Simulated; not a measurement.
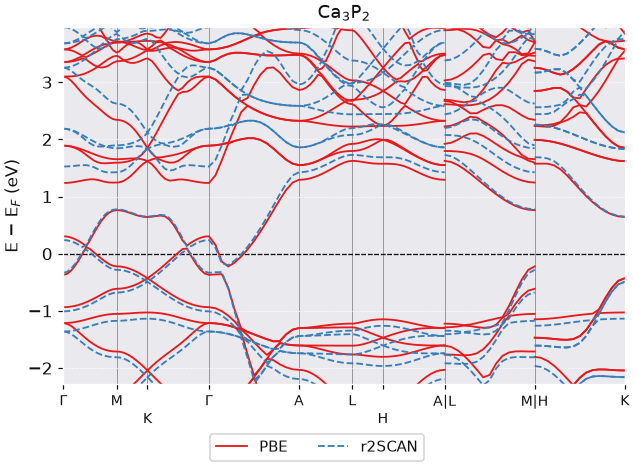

Band structures of Ca$_{3}$P$_{2}$, space group P6/mmm (No. 191), 5 atoms in the cell, by two methods on the same cell. Each is counted from its own Fermi level.

How do the methods compare?

Answer. Both give a metal. The 3 bands that come within 1 eV of the Fermi level differ by 0.09 eV on average and by 0.14 eV at most (between Γ and A).

Settings. PBE: DFT PBE, scalar-relativistic, plane waves, PAW, no spin polarisation, 6×6×10 k mesh, 420 eV cutoff. r2SCAN: DFT r2SCAN, scalar-relativistic, plane waves, PAW, no spin polarisation, 6×6×10 k mesh, 500 eV cutoff, Gaussian smearing of 0.1 eV.

The structure is an invented one, so it need not be a known or stable phase.

Timing: of two timed runs behind this (inputs of 5 atoms), the shorter needed 63 s of wall time and the longer 95 s, on one thread of Arm Neoverse V2. The hosts were shared with other jobs. The program was a development build.
